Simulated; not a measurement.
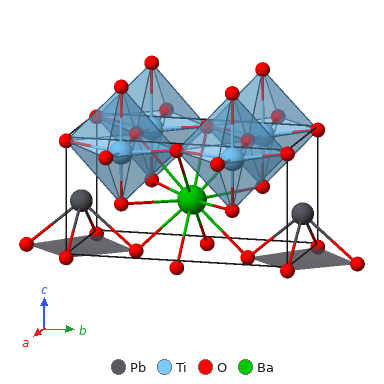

System: BaTi₂PbO₆, space group Pmm2 (No. 25) (cell built by us, not taken from a database). The picture shows the cell.

The given structure:
```
CELL_PARAMETERS angstrom
3.92324 0.00000 0.00000
0.00000 7.83577 0.00000
0.00000 0.00000 4.09330
ATOMIC_POSITIONS crystal
Pb 0.50000 0.00000 0.35326
Ti 0.00000 0.75181 0.89551
O 0.50000 0.75241 0.95179
O 0.00000 0.00000 0.96694
O 0.00000 0.75057 0.45549
Ba 0.50000 0.50000 0.41582
Ti 0.00000 0.24819 0.89551
O 0.50000 0.24759 0.95179
O 0.00000 0.50000 0.93839
O 0.00000 0.24943 0.45549
```

How it was computed, with an electronic-structure code: Born effective charges by linear response at the zone centre, in units of the proton charge, Cartesian axes of the given cell; DFT, PBEsol, plane waves, PAW. Level: PBEsol, no spin polarisation.

periodic directions 3; potentials PAW; wave cutoff 420 eV; k mesh 6×4×6.

Predict the mean Born effective charge of each atom. The cases: Pb; Ti 1; O 1; O 2; O 3; Ba; Ti 2; O 4; O 5; O 6.

Ti 1 and Ti 2 share the largest size, 6.20 e, and the charges add up to 0.00 e. O 5 is the most anisotropic: its diagonal components run from −5.78 to −1.90 e.

| atom | mean Born effective charge (e) | Born charge xx (e) | Born charge zz (e) |
| --- | --- | --- | --- |
| Pb | 3.57 | 3.750 | 3.619 |
| Ti 1 | 6.20 | 6.626 | 5.359 |
| O 1 | −3.28 | −5.421 | −2.071 |
| O 2 | −3.29 | −2.652 | −2.180 |
| O 3 | −2.87 | −2.077 | −4.489 |
| Ba | 2.89 | 2.762 | 2.862 |
| Ti 2 | 6.20 | 6.626 | 5.359 |
| O 4 | −3.28 | −5.421 | −2.071 |
| O 5 | −3.26 | −2.118 | −1.899 |
| O 6 | −2.87 | −2.077 | −4.489 |

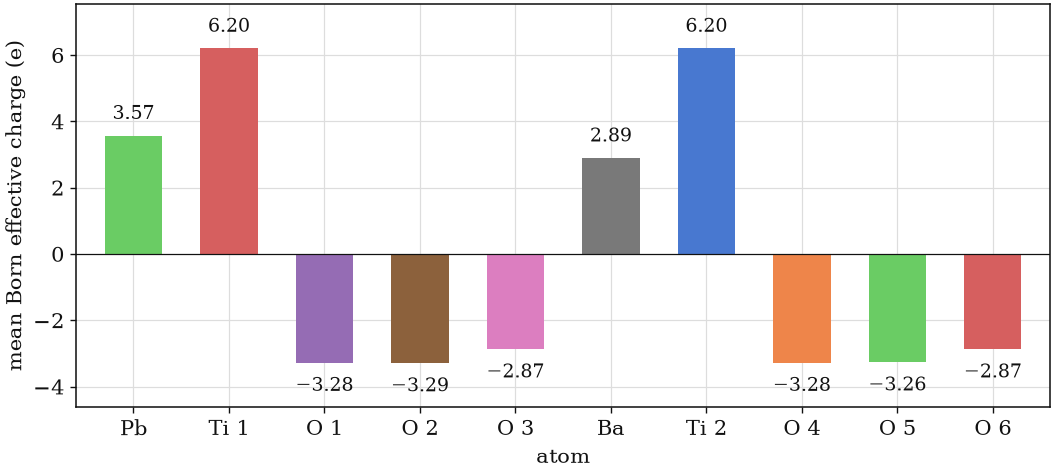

Limits of the calculation: empty bands loosely converged; reference bands not vouched for.

Cost: the PBEsol phonon run behind this took 51 s on one NVIDIA H100 GPU, with 2 threads of AMD EPYC 7R13 (Zen 3). The host was shared with other jobs. The program was a development build.
